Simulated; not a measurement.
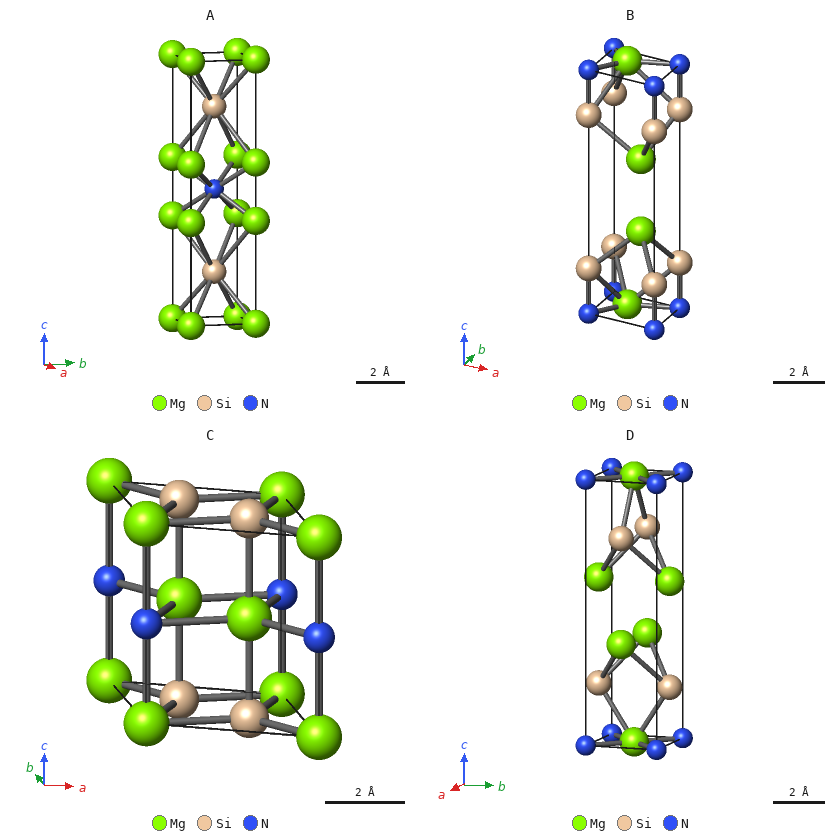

Four structures of Mg3Si2N, each relaxed to rest (conventional cells in solid outline, small ones repeated, each panel with its own scale). Method: DFT PBE, scalar-relativistic, plane waves, PAW, without spin polarisation.

**Name the structure in each panel.**

A: 6 atoms a cell on a primitive tetragonal lattice, P4/mmm; B: 6 atoms a cell on a primitive hexagonal lattice, P-6m2; C: 6 atoms a cell on a primitive hexagonal lattice, P6/mmm; D: 6 atoms a cell on a primitive tetragonal lattice, P-4m2.

**Which of these is lowest in energy, and how far above it do the others lie?**

A, then B (+54 meV/atom), D (+189 meV/atom) and C (+419 meV/atom), energies at zero smearing.

**Collect the results in a table.**

| panel | structure | E − E(lowest) (meV/atom) | volume (Å³/atom) | gap (eV) |
| --- | --- | --- | --- | --- |
| A | P4/mmm | 0 | 14.7 | metal |
| B | P-6m2 | 54 | 19.5 | metal |
| D | P-4m2 | 189 | 16.3 | metal |
| C | P6/mmm | 419 | 16.4 | metal |

Some of these may be structure types tried for this composition rather than known phases, and the most stable form need not be among them. Gaps are taken on the k-mesh, the band path or extra points of each run.

Run times: 4 timed runs behind this (PBE cell relaxation; inputs of 6 atoms) took 2 to 2.9 min of wall time each, on one thread of Intel Xeon at 2.5 GHz (Skylake/Cascade Lake). Launch command: `dft run input.yaml --threads 1 --pin off --max-ram 2560MiB --backend cpu --events-out ev --progress --plain --runs-dir out`. The hosts were shared with other jobs. The program was a development build.
